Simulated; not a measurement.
# Run report: Al$_{3}$GaN$_{4}$, band-structure calculation (part 1 of 2)

System: Al$_{3}$GaN$_{4}$ (8 atoms in the cell).
Method: DFT, PBE0, plane waves, PAW, no spin polarisation.

The structure was built on a prototype by a generator; it need not be a known phase. The geometry comes from this level: r2SCAN. Figures and captions count atoms from 1; the log counts them from 0 in places.

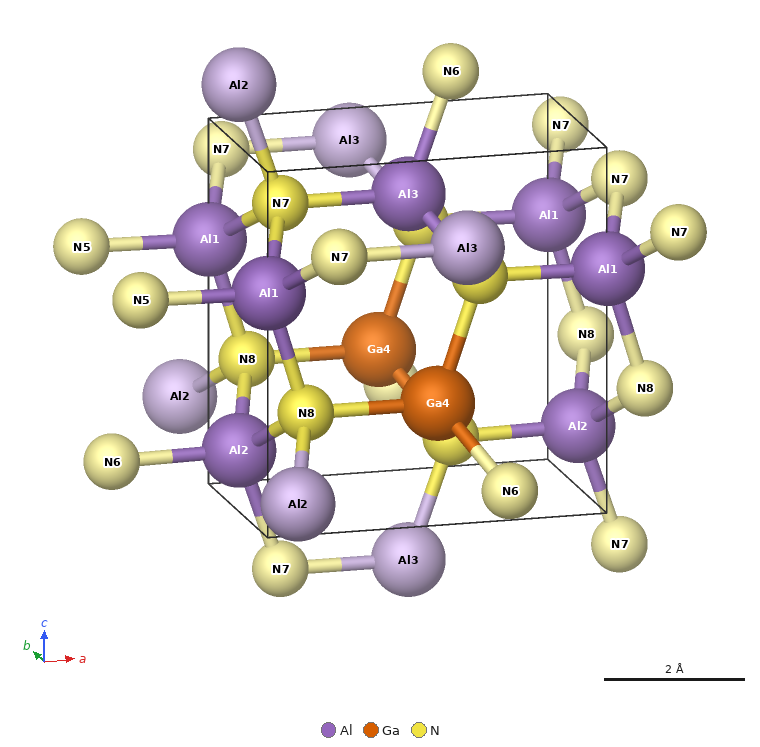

The structure (ball-and-stick view of the cell of the calculation, seen slightly off an axis; neighbours outside the cell are drawn fainter; atoms are numbered from 1 in the order of the input). Near neighbours in the crystal (not all of them lie inside the picture): Al has 4 N at 1.88 to 1.90 Å; Ga has 4 N at 1.93 to 1.96 Å; N has 3 Al at 1.89 to 1.90 Å and 1 Ga at 1.94 to 1.96 Å; N has 2 Al at 1.88 to 1.89 Å and 2 Ga at 1.93 Å; N has 4 Al at 1.90 Å.

### Input file
```yaml
crystal:
  lattice:
    - [5.0381692241, 0.0, 0.0015686616]
    - [0.0, 3.1249657784, 0.0]
    - [0.0016597325, 0.0, 5.4104389203]
  atoms:
    - { symbol: Al, position: [0.0030525932, 0.0, 0.6683671599] }
    - { symbol: Al, position: [0.0027214863, 0.5, 0.1650873534] }
    - { symbol: Al, position: [0.5022966338, 0.5, 0.8327343865] }
    - { symbol: Ga, position: [0.501540069, 0.0, 0.3337953406] }
    - { symbol: "N", position: [0.6254674701, 0.0, 0.6741377026] }
    - { symbol: "N", position: [0.6274561852, 0.5, 0.1593208298] }
    - { symbol: "N", position: [0.1247157745, 0.5, 0.8328727144] }
    - { symbol: "N", position: [0.1127497879, 0.0, 0.3336845128] }
kpoints:
  mp_grid: { grid: [4, 6, 4] }
  band_path:
    path:
      - [0.0, 0.0, 0.0]
      - [0.0, -0.5, 0.0]
      - [0.0, -0.5, -0.5]
      - [0.0, 0.0, -0.5]
      - [-0.5, 0.0, -0.5]
      - [-0.5, -0.5, -0.5]
      - [-0.5, -0.5, 0.0]
      - [-0.5, 0.0, 0.0]
      - [0.0, -0.015625, 0.0]
    npoints: 1
hamiltonian:
  xc: pbe0
scf:
  occupations: { method: fixed }
  n_extra_bands: 6
output:
  forces: true
  stress: true
  eigenvalues: true
  write_density: true
  write_potential: true
  elf: true
  volumetric_format: npy
```

Hardware: 4 threads of Arm Neoverse V2, 24 GiB of memory available, shared host.

Launched with:
```bash
dft run input.yaml --threads 4 --pin off --max-ram 6451MiB --backend cpu --events-out ev --progress --plain --runs-dir out
```

### The program's output
```
Warning: output.stress: scf.convergence.dr2_threshold = 1e-7 eV (the SCF's general default) is looser than the 8e-10 eV advised for a printed stress (1e-10 eV for each atom of the cell: 8). What an SCF threshold leaves in a stress goes as its square root, and in the free energy as the threshold itself, and one threshold admits the most on a small cell: of the crystals measured, under no hybrid functional and no lock of the moments, on runs that ended without the residual-converged pass, on stresses that held no estimate of that error, the worst erred by over 100 MPa in a component at 1e-7 eV an atom and by under 5 at 1e-10. Set scf.convergence.dr2_threshold to 8e-10 eV or tighter. The threshold is an SCF's pass mark: one that does not reach it within its budget of iterations ends unconverged, or closes short of it on a stop that the run arms, and scf.convergence.dr2_threshold's page says what that costs each kind of run
Warning: output.stress: scf.exx.energy_threshold = 1e-6 eV is looser than the 8e-8 eV advised for a stress under a hybrid functional (1e-8 eV for each atom of the cell: 8). Every SCF of the exchange loop can meet its threshold on dr2 while the loop round them stops early: no threshold on dr2 bounds what that leaves in the stress. Set scf.exx.energy_threshold to 8e-8 eV or tighter. The threshold is the loop's pass mark: a loop that does not reach it within its budget of cycles ends unconverged, and scf.exx.energy_threshold's page has the law
scf.n_extra_bands = 6 over 21 filled bands (N_el = 42.0): the run solves 27 bands
Engine: dft, aarch64-unknown-linux-gnu
Pseudopotentials: kind: paw
Pseudopotential: Al, paw, valence charge 3, recommended cutoff 420 eV (normal), Al.paw
Pseudopotential: Ga, paw, valence charge 13, recommended cutoff 420 eV (normal), Ga.paw
Pseudopotential: N, paw, valence charge 5, recommended cutoff 420 eV (normal), N.paw
Functional definition: PBE0
  parameter a = 0.25
  parameter kappa = 0.804
  parameter beta = 0.06672455060314922
  exchange = (1 - a)*pbe_x(kappa = kappa, mu = beta*pi^2/3) + a*exact_x
  correlation = pbe_c(beta = beta)
davidson cushion auto → on  (no smearing: the cushion is to keep the highest requested band from converging to the state above it; pin scf.eigensolver.cushion to override)
Crystal: 8 atoms, lattice volume = 85.183 Å³
Basis set: ecut = 420 eV, 1681 PW (Γ), exchange–correlation on 72×48×80 points (8 copies of the dense FFT grid, shifted against one another)
Bands: 27, of which v1, the nominal top of the filled ones, is band 21 counted from 1 (20 counted from 0)
Symmetry: 2 space group operations
Space group: Pm (ITA 6), of the structure as read, at distance tolerance 4.4e-5 Å
k-points: 40 of 96 (time reversal used)
Non-local potential: Al, projectors of the file, l = 0: 2, l = 1: 2, l = 2: 1
Non-local potential: Ga, projectors of the file, l = 0: 2, l = 1: 2, l = 2: 3, l = 3: 1
Non-local potential: N, projectors of the file, l = 0: 2, l = 1: 2, l = 2: 1
PAW form: soft (Blöchl's): semilocal exchange-correlation on the pseudo side does not see the compensation charge
PAW frozen core: Al, regenerated for the run's functional, and the local potential with it (the file was generated under x = pbe(κ = 0.804, μ = 0.2195149727645171), c = pbe(β = 0.06672455060314922))
PAW frozen core: Ga, regenerated for the run's functional, and the local potential with it (the file was generated under x = pbe(κ = 0.804, μ = 0.2195149727645171), c = pbe(β = 0.06672455060314922))
PAW frozen core: N, regenerated for the run's functional, and the local potential with it (the file was generated under x = pbe(κ = 0.804, μ = 0.2195149727645171), c = pbe(β = 0.06672455060314922))
PAW one-centre angular grid: Al, 110 points (default); XC on 64 Gauss nodes
PAW one-centre angular grid: Ga, 590 points (default); XC on 64 Gauss nodes
PAW one-centre angular grid: N, 110 points (default); XC on 64 Gauss nodes
Initial density: superposition of atomic densities (neutral atoms: chi_scale 0, normalization atom), corrected by the library's trained network
Initial wavefunctions: pseudopotential atomic-orbital guess
Functional: x = pbe(κ = 0.804, μ = 0.2195149727645171), c = pbe(β = 0.06672455060314922), warm-up for x = 0.75 pbe(κ = 0.804, μ = 0.2195149727645171) + 0.25 exact, c = pbe(β = 0.06672455060314922)
SCF iter   1: F=—  HF=-6940.594142 eV  |F-HF|=—  |Δ(HF+E_count)|=         —  Δρ=1.41e-3  dr2=3.50e-3  ethr=1.77e-3  ⟨swp⟩=9.2  Hψ=5795  notcnv=0
preconditioner: auto → none  [insulator: Δε(μ)=3.569 eV  Ē_g=14.136 eV  n_scr=20 (ndim 8)  ℏωp=26.1 eV  f_vac=0.000]
SCF iter   2: F=-6940.594241 eV  HF=-6940.594920 eV  |F-HF|=6.79e-4  |Δ(HF+E_count)|=   7.78e-4  Δρ=1.26e-3  dr2=1.10e-3  ethr=8.34e-6  ⟨swp⟩=5.4  Hψ=4065  notcnv=0  defer=3
SCF 1 stopped early in 2 iterations: F = -6940.594241 eV  dr2 = 1.10e-3
  greatest PAW one-centre occupation: 0.995 electrons in one spin orbital (limit 2), on the Ga atom at site 3 (counted from 0), in its partial waves of l = 2
Initial density: handed on by an earlier stage of this run
Initial wavefunctions: those handed on with the density
Functional: x = 0.75 pbe(κ = 0.804, μ = 0.2195149727645171) + 0.25 exact, c = pbe(β = 0.06672455060314922)
Frozen-core exchange: fock
SCF iter   1: F=—  HF=-6943.314831 eV  |F-HF|=—  |Δ(HF+E_count)|=         —  Δρ=9.78e-3  dr2=3.47e-2  ethr=2.61e-5  ⟨swp⟩=7.5  Hψ=5123  notcnv=0
preconditioner: auto → none  [insulator: Δε(μ)=5.578 eV  Ē_g=17.319 eV  n_scr=20 (ndim 8)  ℏωp=26.1 eV  f_vac=0.000]
SCF iter   2: F=—  HF=-6943.300119 eV  |F-HF|=—  |Δ(HF+E_count)|=   1.47e-2  Δρ=3.24e-3  dr2=6.88e-3  ethr=2.61e-5  ⟨swp⟩=4.0  Hψ=3538  notcnv=0
SCF iter   3: F=—  HF=-6943.321536 eV  |F-HF|=—  |Δ(HF+E_count)|=   2.14e-2  Δρ=2.65e-3  dr2=2.82e-3  ethr=9.81e-6  ⟨swp⟩=4.0  Hψ=3731  notcnv=0
SCF iter   4: F=—  HF=-6943.320836 eV  |F-HF|=—  |Δ(HF+E_count)|=   7.00e-4  Δρ=8.65e-4  dr2=3.20e-4  ethr=6.27e-6  ⟨swp⟩=2.5  Hψ=2423  notcnv=0
SCF iter   5: F=—  HF=-6943.321211 eV  |F-HF|=—  |Δ(HF+E_count)|=   3.75e-4  Δρ=2.81e-4  dr2=4.83e-5  ethr=6.44e-7  ⟨swp⟩=4.0  Hψ=2788  notcnv=0  defer=6
iter 6 solved again at ethr=4.40e-9 eV; its pass at ethr=1.00e-7 eV (dr2=1.85e-6 eV) is discarded
SCF iter   6: F=-6943.321201 eV  HF=-6943.321200 eV  |F-HF|=1.21e-6  |Δ(HF+E_count)|=   1.11e-5  Δρ=5.70e-5  dr2=3.88e-6  ethr=4.40e-9  ⟨swp⟩=3.1  Hψ=5893  notcnv=0  defer=2
SCF 2 stopped early in 6 iterations: F = -6943.321201 eV  dr2 = 3.88e-6
  Residual-converged pass: ⟨swp⟩=3.0  Hψ=2950  notcnv=0  max |occ|·‖R‖ = 5.6e-6 eV (tolerance 6.7e-6 eV)  dr2=3.91e-6  dr2_onsite=5.42e-7  max |Δocc| = 0.0e0
  greatest PAW one-centre occupation: 0.996 electrons in one spin orbital (limit 2), on the Ga atom at site 3 (counted from 0), in its partial waves of l = 2
hybrid outer 1: dexx = +2.373e-2 eV, tail = 5.10e-5 eV
Frozen-core exchange: fock
SCF iter   1: F=—  HF=-6943.320932 eV  |F-HF|=—  |Δ(HF+E_count)|=         —  Δρ=3.97e-5  dr2=1.26e-6  ethr=6.07e-7  ⟨swp⟩=3.3  Hψ=2596  notcnv=0
preconditioner: auto → none  [insulator: Δε(μ)=5.647 eV  Ē_g=17.265 eV  n_scr=20 (ndim 8)  ℏωp=26.1 eV  f_vac=0.000]
SCF iter   2: F=—  HF=-6943.320933 eV  |F-HF|=—  |Δ(HF+E_count)|=   1.28e-6  Δρ=2.13e-5  dr2=3.59e-7  ethr=2.65e-9  ⟨swp⟩=5.5  Hψ=4380  notcnv=0  defer=4
SCF iter   3: F=—  HF=-6943.320933 eV  |F-HF|=—  |Δ(HF+E_count)|=   7.86e-8  Δρ=6.75e-6  dr2=2.45e-8  ethr=7.21e-10  ⟨swp⟩=3.1  Hψ=2836  notcnv=0  defer=1
SCF iter   4: F=—  HF=-6943.320933 eV  |F-HF|=—  |Δ(HF+E_count)|=   8.07e-8  Δρ=4.92e-6  dr2=2.40e-8  ethr=4.05e-11  ⟨swp⟩=5.7  Hψ=4085  notcnv=0  defer=30
SCF iter   5: F=—  HF=-6943.320933 eV  |F-HF|=—  |Δ(HF+E_count)|=   5.21e-9  Δρ=3.08e-6  dr2=9.24e-9  ethr=4.05e-11  ⟨swp⟩=4.0  Hψ=3462  notcnv=0
SCF iter   6: F=-6943.320933 eV  HF=-6943.320933 eV  |F-HF|=2.44e-10  |Δ(HF+E_count)|=   2.66e-9  Δρ=6.08e-7  dr2=3.92e-10  ethr=2.09e-11  ⟨swp⟩=3.1  Hψ=2725  notcnv=0
SCF 3 converged in 6 iterations: F = -6943.320933 eV  dr2 = 3.92e-10
  Residual-converged pass: ⟨swp⟩=3.0  Hψ=2949  notcnv=0  max |occ|·‖R‖ = 6.5e-7 eV (tolerance 8.9e-7 eV)  dr2=3.61e-10  dr2_onsite=2.66e-11  max |Δocc| = 0.0e0
```

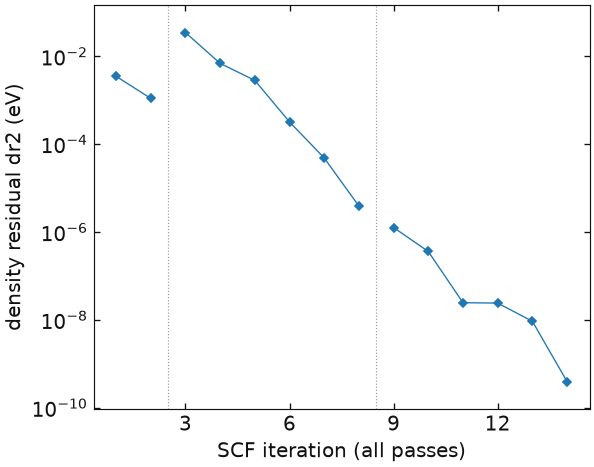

Convergence of the self-consistent field: density residual dr2 against the SCF iteration. The run starts with a semilocal functional; after that each stretch between dotted lines is one SCF of the hybrid functional between two exact rebuilds of the exchange operator by the outer loop. Early passes are stopped at a loose threshold. The passes take 2, 6 and 6 iterations.

```
hybrid outer 2: dexx = +8.845e-7 eV, tail = 2.10e-8 eV, Δε = 3.55e-3 eV (about 8.82e-5 eV left of the loop's levels), ΔF = 1.81e-3 eV/Å (tail 4.12e-4)
NSCF: frozen V_eff on 9 k-points
hybrid SCF converged: 2 outer / 12 inner (+2 warm-up), last move |dexx| = 8.84e-7 eV, tail = 2.10e-8 eV
Stability not checked: this state was not tested for a lower state beside it, because the functional holds exact exchange (a hybrid, or Hartree-Fock), whose exchange loop this test does not read (fock_operator; see scf.lower_state_search)
Free energy (F): -6943.320933 eV
Frozen-core exchange: fock
Harris-Foulkes:  -6943.320933 eV  (|F-HF|=2.44e-10)
Internal energy: -6943.320933 eV  (E = F + TS)
E sigma→0 (E₀):  -6943.320933 eV
Fermi energy:    6.552091 eV
```

Time and hardware: the PBE0 single point behind this (8 atoms in its input) took 1.8 min of wall time on 4 threads of Arm Neoverse V2. The machine was shared, so the time is rough. The program was a development build.
